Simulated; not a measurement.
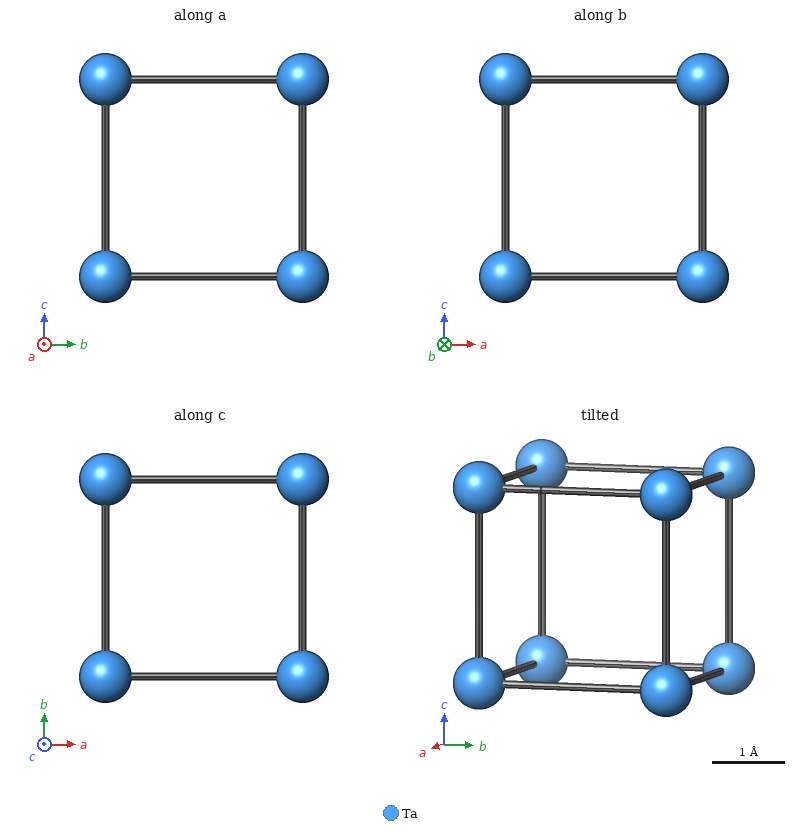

Ball-and-stick drawing of the structure, looking along the a axis, along the b axis, along the c axis and slightly off an axis. Thin lines show the conventional unit cell, with boundary atoms drawn in all their periodic places.

Lattice parameters: a = 2.7415 Å, b = 2.7415 Å, c = 2.7415 Å, α = 90.000°, β = 90.000°, γ = 90.000°.

Set out the cell and atoms as a CIF with its space group and independent sites.

Answer.
```cif
data_structure
_symmetry_space_group_name_H-M 'P m -3 m'
_symmetry_Int_Tables_number 221
_cell_length_a 2.7415
_cell_length_b 2.7415
_cell_length_c 2.7415
_cell_angle_alpha 90.000
_cell_angle_beta 90.000
_cell_angle_gamma 90.000
_cell_volume 20.60
loop_
_atom_site_label
_atom_site_type_symbol
_atom_site_symmetry_multiplicity
_atom_site_Wyckoff_symbol
_atom_site_fract_x
_atom_site_fract_y
_atom_site_fract_z
_atom_site_occupancy
Ta1 Ta 1 a 0.0000 0.0000 0.0000 1
```

Starting structure: a structure type filled with this element by a generator (whether the element takes this form wasn't checked). Earlier steps of the study may have refined or changed the cell and positions. It was run through an electronic-structure code as a DFT input.

Time and hardware: the run behind this took 14 s on one thread of Arm Neoverse V1, with a peak memory of 0.41 GiB. Launch command: `dft run input.yaml --threads 1 --pin off --max-ram 2048MiB --backend cpu --events-out ev --progress --plain --runs-dir out`. The host was shared, so the time is rough. The program was a development build.
